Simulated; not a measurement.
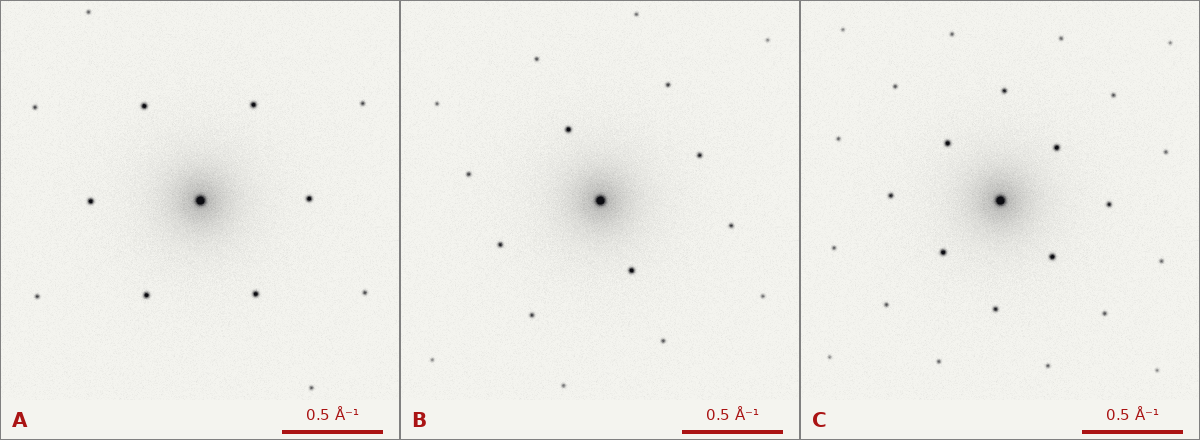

Kinematic zone-axis patterns, calculated for 200 keV electrons with B = 0.5 Å².

All three come from Si, space group Pm-3m (No. 221), a = 2.590 Å. Structure: the input geometry of an electronic-structure calculation (not necessarily at equilibrium); the starting structure was generated, so it need not be a known form of this composition.

Assign the zone axes [001], [110], [111] to A, B and C.

Answer. A is [111]: hexagonal net of -1 1 0 at d = 1.83 Å and -1 0 1 at d = 1.83 Å, at 60.0°. B is [110]: rectangular net of 0 0 1 at d = 2.59 Å and 1 -1 0 at d = 1.83 Å, at 90.0°. C is [001]: square net of 1 0 0 at d = 2.59 Å and 0 1 0 at d = 2.59 Å, at 90.0°.

Cost: the calculation behind this took 0.91 s of wall time on 2 threads (processor not recorded). The program was a development build.
